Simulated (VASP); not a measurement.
SnO (2 atoms in the cell), run with VASP.

INCAR
```
ENCUT = 520.000000
SIGMA = 0.020000
EDIFF = 1.00e-07
PREC = Accurate
IBRION = -1
ISIF = 2
ISMEAR = -1
NBANDS = 17
NSW = 0
LASPH = .TRUE.
LCHARG = .FALSE.
LWAVE = .FALSE.
LREAL = .FALSE.
METAGGA = MBJ
NELM = 85
```

KPOINTS
```
KPOINTS created by Atomic Simulation Environment
0
Monkhorst-Pack
8 8 8
0 0 0
```

POSCAR
```
Sn O
 1.0000000000000000
    -0.0278043378000000    2.6804103799000001    2.6804103799000001
     2.6804103799000001   -0.0278043378000000    2.6804103799000001
     2.6804103799000001    2.6804103799000001   -0.0278043378000000
 Sn  O
   1   1
Cartesian
 -0.0124362360378625 -0.0124362360378626 -0.0124362360378626
  1.3456903415378623  1.3456903415378623  1.3456903415378620
```

**What does the convergence history look like?**

Not converged after 85 steps. The energy change comes down slowly and unevenly, and has reached only 2.7 × 10⁻⁷ when the run stops. The jump at step 6 comes where the charge density, held fixed for the first 5 steps, starts to be updated.

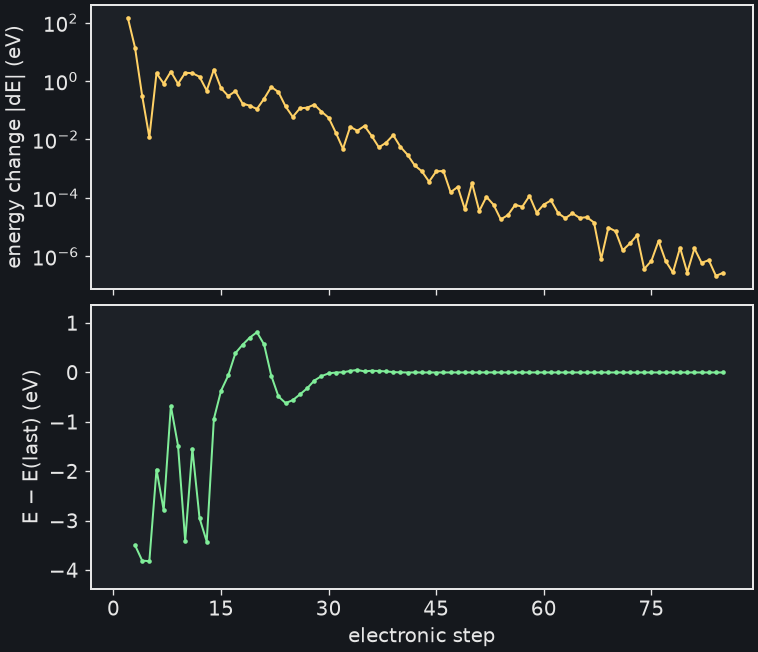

Electronic steps of a calculation: energy change |dE|, free energy less its last value. The first two energies lie far off the scale and aren't drawn.

The VASP run behind this (2 atoms in its input) lasted 4.8 min of wall time on one MPI rank of Intel Xeon Platinum 8488C. The command was `mpirun -np 1 vasp_std`. The host was shared with other jobs.
